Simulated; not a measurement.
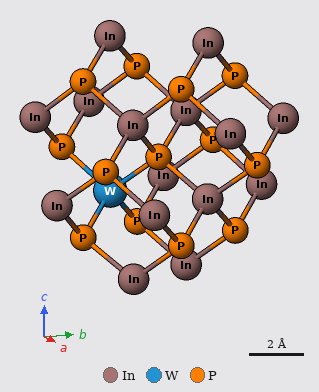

Starting structure of a defect cell of composition In31WP32 (cell charge +3). Style: ball-and-stick. Shown: the atoms within 5.8 Å of the atom that moves most (axes of the cell of the calculation (origin shifted)), slightly off an axis.

Computed with DFT, PBEsol, PAW, plane waves.

(plane-wave cutoff 420 eV; k-point mesh 1 × 1 × 1; mesh shifted by (0.25, 0.25, 0.25); no spin polarisation; atoms relaxed in a fixed cell; force threshold 0.03 eV/Å; at most 80 steps)

```
CELL_PARAMETERS angstrom
11.75602 0.00000 0.00000
0.00000 11.75602 0.00000
0.00000 0.00000 11.75602
ATOMIC_POSITIONS crystal
In 0.00067 0.00027 0.99708
In 0.99899 0.99742 0.50111
In 0.99791 0.49901 0.00148
In 0.99888 0.49943 0.49755
In 0.50168 0.99651 0.00137
In 0.50031 0.99917 0.49912
In 0.50013 0.49764 0.99832
In 0.25128 0.25235 0.00228
In 0.25218 0.25199 0.49974
In 0.25116 0.74940 0.99803
In 0.24906 0.74787 0.49973
In 0.75161 0.25001 0.99720
In 0.74870 0.24997 0.50135
In 0.74910 0.75002 0.00252
In 0.74674 0.74891 0.50004
In 0.24713 0.99887 0.24925
In 0.24950 0.00110 0.75203
In 0.25144 0.49997 0.24900
In 0.25036 0.50176 0.74995
In 0.74934 0.99550 0.24985
In 0.74764 0.99865 0.74867
In 0.75356 0.50192 0.25425
In 0.74969 0.50053 0.74849
In 0.00117 0.24684 0.25163
In 0.99950 0.25202 0.75126
In 0.99921 0.74856 0.24911
In 0.00020 0.75042 0.74861
In 0.50267 0.24868 0.25011
In 0.50032 0.25059 0.74774
In 0.49989 0.74984 0.25098
In 0.50275 0.74879 0.74758
W 0.49937 0.49898 0.50045
P 0.12613 0.12486 0.12117
P 0.12397 0.12691 0.62400
P 0.12316 0.62630 0.12363
P 0.12684 0.62305 0.62590
P 0.62674 0.12496 0.12249
P 0.62501 0.12533 0.62821
P 0.62484 0.62572 0.12444
P 0.62652 0.62171 0.62267
P 0.37743 0.37261 0.12529
P 0.37465 0.37549 0.62786
P 0.37489 0.87437 0.12411
P 0.37507 0.87538 0.62816
P 0.87552 0.37469 0.12737
P 0.87315 0.37451 0.62301
P 0.87763 0.87855 0.12796
P 0.87486 0.87577 0.62272
P 0.37693 0.12653 0.37424
P 0.37674 0.12682 0.87537
P 0.37417 0.62452 0.37645
P 0.37522 0.62297 0.87612
P 0.87480 0.12368 0.37609
P 0.87371 0.12297 0.87640
P 0.87313 0.62490 0.37465
P 0.87237 0.62479 0.87775
P 0.12418 0.37370 0.37549
P 0.12318 0.37342 0.87431
P 0.12539 0.87509 0.37588
P 0.12584 0.87358 0.87365
P 0.62427 0.37316 0.37389
P 0.62737 0.37149 0.87651
P 0.62794 0.87516 0.37525
P 0.62243 0.87564 0.87215
```

What does the optimiser find from here?

Answer. The energy falls by 2.052 eV per cell of the calculation in 4 geometry steps. The largest force component goes from 2 to 0.022 eV/Å. The largest move is that of P40, 0.28 Å along [−3 −2 −2]. Largest moves by element: P 0.28 Å, In 0.11 Å, W 0.04 Å. The cell stays as it was. Near-neighbour distances that change, for instance: W32–P40 2.526 → 2.286 Å, W32–P61 2.561 → 2.327 Å, W32–P42 2.550 → 2.327 Å, W32–P51 2.544 → 2.327 Å. Bond angles that change, for instance: In15–P40–In23 110.5° → 103.3°, P40–In15–P63 112.0° → 105.2°, In31–P40–W32 108.9° → 115.0°.

History of the run:

| step | E − E(0), meV/atom | largest force component, eV/Å |
| --- | --- | --- |
| 0 | 0.00 | 1.9895 |
| 1 | -29.47 | 0.6155 |
| 2 | -31.83 | 0.1944 |
| 3 | -32.06 | 0.0378 |
| 4 | -32.07 | 0.0220 |

After the run, drawn alike:

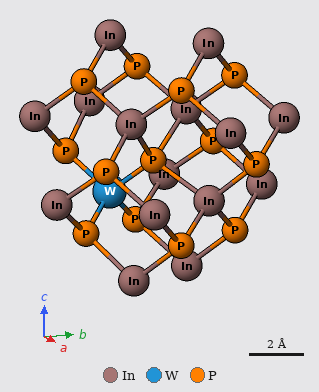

Limits of the set-up: the cell is charged, on a uniform background, and energies carry no finite-size correction.

The PBEsol relaxation behind this (64 atoms in its input) took 4.7 s on one NVIDIA GB200 GPU, with 8 threads of Arm Neoverse V2. The command was `dft run in.yaml --threads 8 --pin off --max-ram 118750MiB --runs-dir r --events-out ev --progress --plain --backend cuda --devices 0, --max-vram 170GiB`. The host was shared with other jobs. The program was a development build.
